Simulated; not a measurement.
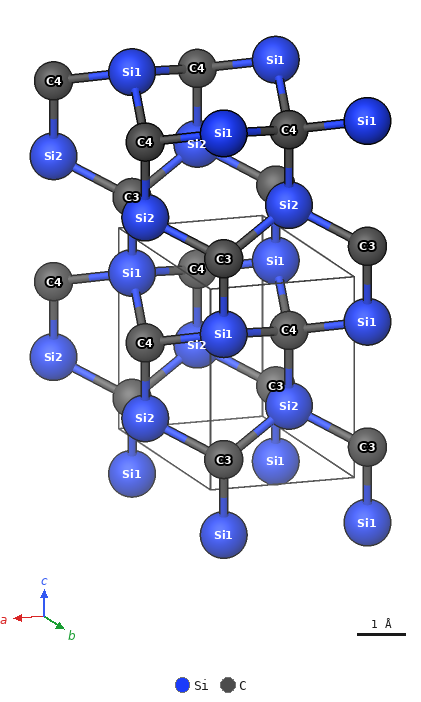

Figure 1. The structure as given in the input (ball-and-stick view of the cell of the calculation, repeated 2 × 2 × 2, seen at an oblique angle; atoms are numbered from 1 in the order of the input).

Run report: SiC, band-structure calculation

System: SiC (4 atoms in the cell).
Method: DFT, r2SCAN, plane waves, PAW, no spin polarisation.

The structure was built on a prototype by a generator. The geometry comes from this level: r2SCAN (a point of a series of strains). Figures and captions count atoms from 1; the log counts them from 0 in places.

The program's output
```
scf.n_extra_bands = 5 over 8 filled bands (N_el = 16.0): the run solves 13 bands
Engine: dft, x86_64-unknown-linux-gnu
Pseudopotentials: kind: paw
Pseudopotential: Si, paw, valence charge 4, recommended cutoff 500 eV (meta_gga), Si.paw
Pseudopotential: C, paw, valence charge 4, recommended cutoff 500 eV (meta_gga), C.paw
Functional definition: r2SCAN
  parameter k0 = 0.174
  parameter k1 = 0.065
  parameter a1 = 4.9479
  exchange = r2scan_x(k0 = k0, k1 = k1, a1 = a1)
  correlation = r2scan_c
Crystal: 4 atoms, lattice volume = 41.348 Å³
Basis set: ecut = 500 eV, 1099 PW (Γ), exchange–correlation on 96×96×160 points (64 copies of the dense FFT grid, shifted against one another)
Bands: 13, of which v1, the nominal top of the filled ones, is band 8 counted from 1 (7 counted from 0)
Symmetry: 12 space group operations
Space group: P63mc (ITA 186), of the structure as read, at distance tolerance 3.5e-5 Å
k-points: 76 of 864 (time reversal used)
Non-local potential: Si, projectors of the file, l = 0: 2, l = 1: 2, l = 2: 2
Non-local potential: C, projectors of the file, l = 0: 2, l = 1: 2, l = 2: 1
PAW form: soft (Blöchl's): semilocal exchange-correlation on the pseudo side does not see the compensation charge
PAW frozen core: Si, regenerated for the run's functional (the file was generated under x = pbe(κ = 0.804, μ = 0.2195149727645171), c = pbe(β = 0.06672455060314922))
PAW frozen core: C, regenerated for the run's functional (the file was generated under x = pbe(κ = 0.804, μ = 0.2195149727645171), c = pbe(β = 0.06672455060314922))
PAW one-centre angular grid: Si, 302 points (default); XC on 160 Gauss nodes
PAW one-centre angular grid: C, 302 points (default); XC on 239 of its mesh's 2573 points in the sphere
Initial density: superposition of atomic densities (neutral atoms: chi_scale 0, normalization atom), corrected by the library's trained network
Initial wavefunctions: pseudopotential atomic-orbital guess
Functional: x = r2scan, c = r2scan; τ floored in thin density (d = 2e-4 eV/Å³)
SCF iter   1: F=—  HF=-1782.562127 eV  |F-HF|=—  |Δ(HF+E_count)|=         —  Δρ=5.86e-3  dr2=9.18e-3  dr2_τ=3.90e-1  ethr=1.77e-3  ⟨swp⟩=4.3  Hψ=5501  notcnv=0  defer=219
preconditioner: auto → none  [insulator: Δε(μ)=2.621 eV  Ē_g=13.347 eV  n_scr=2 (ndim 8)  ℏωp=23.1 eV  f_vac=0.000  ε∞_Penn≈4.0]
SCF iter   2: F=—  HF=-1782.651875 eV  |F-HF|=—  |Δ(HF+E_count)|=   8.97e-2  Δρ=4.02e-3  dr2=3.57e-3  dr2_τ=6.58e-5  ethr=5.74e-5  ⟨swp⟩=2.9  Hψ=2463  notcnv=0  defer=225
SCF iter   3: F=—  HF=-1782.651774 eV  |F-HF|=—  |Δ(HF+E_count)|=   1.01e-4  Δρ=1.21e-3  dr2=5.25e-4  dr2_τ=1.01e-5  ethr=2.23e-5  ⟨swp⟩=2.1  Hψ=1616  notcnv=0  defer=225
SCF iter   4: F=—  HF=-1782.651829 eV  |F-HF|=—  |Δ(HF+E_count)|=   5.47e-5  Δρ=1.72e-4  dr2=8.12e-6  dr2_τ=2.27e-6  ethr=3.28e-6  ⟨swp⟩=2.1  Hψ=1637  notcnv=0  defer=225
SCF iter   5: F=—  HF=-1782.651828 eV  |F-HF|=—  |Δ(HF+E_count)|=   1.27e-6  Δρ=6.09e-5  dr2=9.87e-7  dr2_τ=4.00e-8  ethr=5.08e-8  ⟨swp⟩=2.0  Hψ=1486  notcnv=0  defer=76
SCF iter   6: F=-1782.651828 eV  HF=-1782.651828 eV  |F-HF|=9.98e-9  |Δ(HF+E_count)|=   3.23e-7  Δρ=1.89e-5  dr2=9.85e-8  dr2_τ=1.09e-9  ethr=6.25e-10  ⟨swp⟩=11.4  Hψ=8411  notcnv=0
SCF 1 converged in 6 iterations: F = -1782.651828 eV  dr2 = 9.85e-8
  greatest PAW one-centre occupation: 0.659 electrons in one spin orbital (limit 2), on the C atom at site 3 (counted from 0), in its partial waves of l = 0
NSCF: frozen V_eff on 6 k-points
SCF converged after 6 iterations
Free energy (F): -1782.651828 eV
Harris-Foulkes:  -1782.651828 eV  (|F-HF|=9.98e-9)
Internal energy: -1782.651828 eV  (E = F + TS)
E sigma→0 (E₀):  -1782.651828 eV
Fermi energy:    9.525241 eV
--- Per-component energies (eV) ---
  E_band       = 51.175274
  E_kinetic    = 272.222610
  E_local      = -208.961651  (includes V_loc(G=0)·N_el)
  E_nonlocal   = 100.682617
  E_hartree    = 65.868832
  E_xc         = -202.782939
  E_vxc        = -237.377327  (∫ρ·V_xc dr)
  E_paw        = -1240.568612  (= ΣΔE_a)
  E_vpaw       = -18.273462  (= ΣTr[D̂ρ^β])
  E_aug_tail   = 0.000016  (compensation charges beyond the density's cutoff)
  E_vtau       = 11.142323  (kinetic-family band-sum trace: ∫τ·v_τ [+ j·A + Jᵃ·Aᵃ] dr)
  E_ewald      = -568.910288
  E_core_change = -0.202413  (= ΣΔE_core)
  E_smearing   = -0.000000  (= −TS)
  E_closure    = -0.000000  (closes the sum)
  Σ components = -1782.651828   (vs F -1782.651828, Δ=0.00e0)
--- Forces (eV/Å), atoms counted from 1 ---
  atom   1  Si    -0.00000000     0.00000000     0.00114084
  atom   2  Si     0.00000000    -0.00000000     0.00114084
  atom   3  C      0.00000000     0.00000000    -0.00116226
  atom   4  C      0.00000000    -0.00000000    -0.00116226
  max |Σ_I F_I| component: 4.28e-5 eV/Å
--- Stress (GPa, compression-positive) ---
       -0.001399       0.000000      -0.000000
        0.000000      -0.001399       0.000000
       -0.000000       0.000000       0.008534
  P = ⅓ Tr σ = 0.0019 GPa (0.019 kbar)
--- Band table (eV; the first three rows and the last of 76) ---
  k-point 0: bands = ["-6.8294", "-3.2017", "0.5330", "8.1424", "8.1424", "9.4134", "9.5252", "9.5252", "14.8901", "16.2753", "16.7158", "16.7158", "17.8554"]
  k-point 1: bands = ["-6.6887", "-3.7329", "1.2946", "8.2221", "8.2221", "8.6458", "9.4173", "9.4173", "15.0201", "16.7594", "16.7594", "16.8570", "17.5230"]
  k-point 2: bands = ["-6.2711", "-4.7006", "2.9382", "6.9145", "8.4480", "8.4480", "9.1352", "9.1352", "15.4028", "16.7714", "16.9645", "16.9645", "18.0744"]
  k-point 75: bands = ["-1.9750", "-1.9750", "1.5322", "1.5322", "3.6995", "3.6995", "7.7060", "7.7060", "15.1097", "15.1097", "16.0829", "16.0829", "20.7398"]
```

File rho_z.tsv
```
# z_ang	rho[e/angstrom^3]
# format = dft-planar-average/11
# lattice	3.075356246	-0.000000000	0.000000000
# lattice	-1.537678123	2.663336634	0.000000000
# lattice	0.000000000	0.000000000	5.048108101
# sites	4
# site	14	0.000000000	1.775557756	-0.002061671
# site	14	1.537678123	0.887778878	2.521992379
# site	6	0.000000000	1.775557756	1.895102209
# site	6	1.537678123	0.887778878	4.419156259
0.000000	4.146986e-1
0.126203	3.394111e-1
0.252405	2.804824e-1
0.378608	2.411889e-1
0.504811	2.193768e-1
0.631014	2.101324e-1
0.757216	2.094142e-1
0.883419	2.165118e-1
1.009622	2.336643e-1
1.135824	2.639957e-1
1.262027	3.092238e-1
1.388230	3.679369e-1
1.514432	4.349951e-1
1.640635	5.028793e-1
1.766838	5.642731e-1
1.893041	6.113340e-1
2.019243	6.331076e-1
2.145446	6.195832e-1
2.271649	5.703976e-1
2.397851	4.966603e-1
2.524054	4.146986e-1
2.650257	3.394111e-1
2.776459	2.804824e-1
2.902662	2.411889e-1
3.028865	2.193768e-1
3.155068	2.101324e-1
3.281270	2.094142e-1
3.407473	2.165118e-1
3.533676	2.336643e-1
3.659878	2.639957e-1
3.786081	3.092238e-1
3.912284	3.679369e-1
4.038486	4.349951e-1
4.164689	5.028793e-1
4.290892	5.642731e-1
4.417095	6.113340e-1
4.543297	6.331076e-1
4.669500	6.195832e-1
4.795703	5.703976e-1
4.921905	4.966603e-1
```

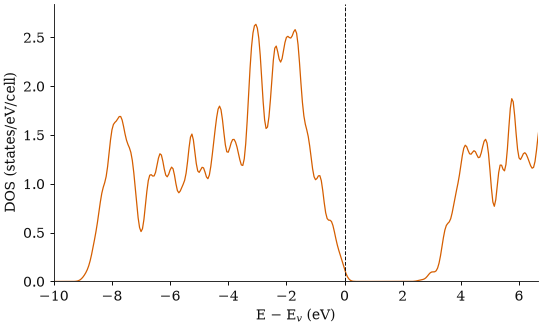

Figure 2. Density of states (the curve is built from the levels of the k mesh with Gaussians 0.3 eV wide, which also blur the band edges), with energies from the valence-band top. There is a gap of 2.65 eV on the k-point mesh. Small ripples come from the finite k-point mesh.

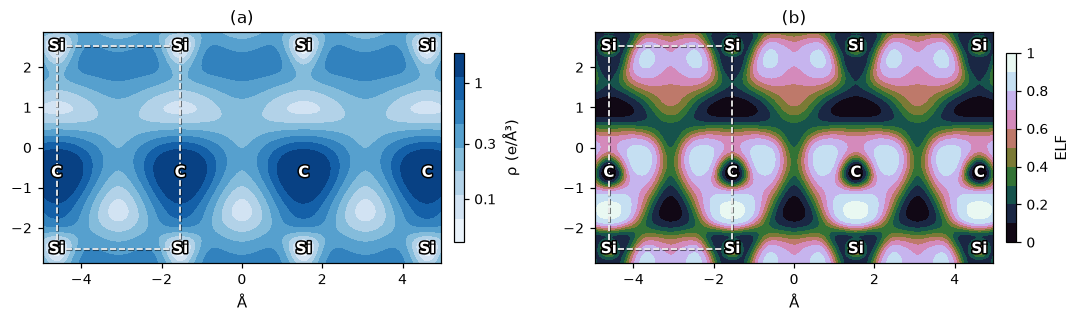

Figure 3. (a) valence pseudo-density; (b) ELF on the (010) plane of the conventional cell. The plane passes through Si and C nuclei. Away from the nuclei the density in this plane falls to 0.09 e/Å³ at its lowest. In a PAW calculation such maps are meaningful between the atoms, not at the nuclei.

This output came from the following input.

The input
```yaml
crystal:
  lattice:
    - [3.0753562455, 0.0, 0.0]
    - [-1.5376781227, 2.6633366343, 0.0]
    - [0.0, 0.0, 5.0481081005]
  atoms:
    - { symbol: Si, position: [0.3333333333, 0.6666666667, -0.0004084047] }
    - { symbol: Si, position: [0.6666666667, 0.3333333333, 0.4995915953] }
    - { symbol: C, position: [0.3333333333, 0.6666666667, 0.3754084047] }
    - { symbol: C, position: [0.6666666667, 0.3333333333, 0.8754084047] }
kpoints:
  mp_grid: { grid: [12, 12, 6] }
  band_path:
    path:
      - [0.0, 0.0, 0.0]
      - [0.5, 0.0, 0.0]
      - [0.3333333333, 0.3333333333, 0.0]
      - [0.0, 0.0, 0.5]
      - [0.5, 0.0, 0.5]
      - [0.3333333333, 0.3333333333, 0.5]
    npoints: 1
hamiltonian:
  xc: r2scan
scf:
  occupations: { method: fixed }
  n_extra_bands: 5
output:
  forces: true
  stress: true
  eigenvalues: true
  write_density: true
  write_potential: true
  elf: true
  volumetric_format: npy
```

Launch command:
```bash
dft run input.yaml --threads 2 --pin off --max-ram 2211MiB --backend cpu --events-out ev --progress --plain --runs-dir out
```

Results in brief

```json
{"quantity": "outcome", "value": "converged"}
{"quantity": "space group (tolerance 0.01 Å)", "value": "P6₃mc (186)"}
{"quantity": "electrons treated", "value": "16"}
{"quantity": "free energy", "value": "−1782.6518 eV"}
{"quantity": "Fermi energy", "value": "9.525 eV"}
{"quantity": "gap on the k-point mesh", "value": "2.65 eV"}
{"quantity": "pressure", "value": "0.00 GPa"}
{"quantity": "largest force (length of the vector)", "value": "0.001 eV/Å"}
{"quantity": "hardware", "value": "2 threads of an x86-64 CPU, shared host"}
{"quantity": "wall time", "value": "9.2 s (CPU time 17 s)"}
{"quantity": "peak memory", "value": "0.51 GiB"}
```
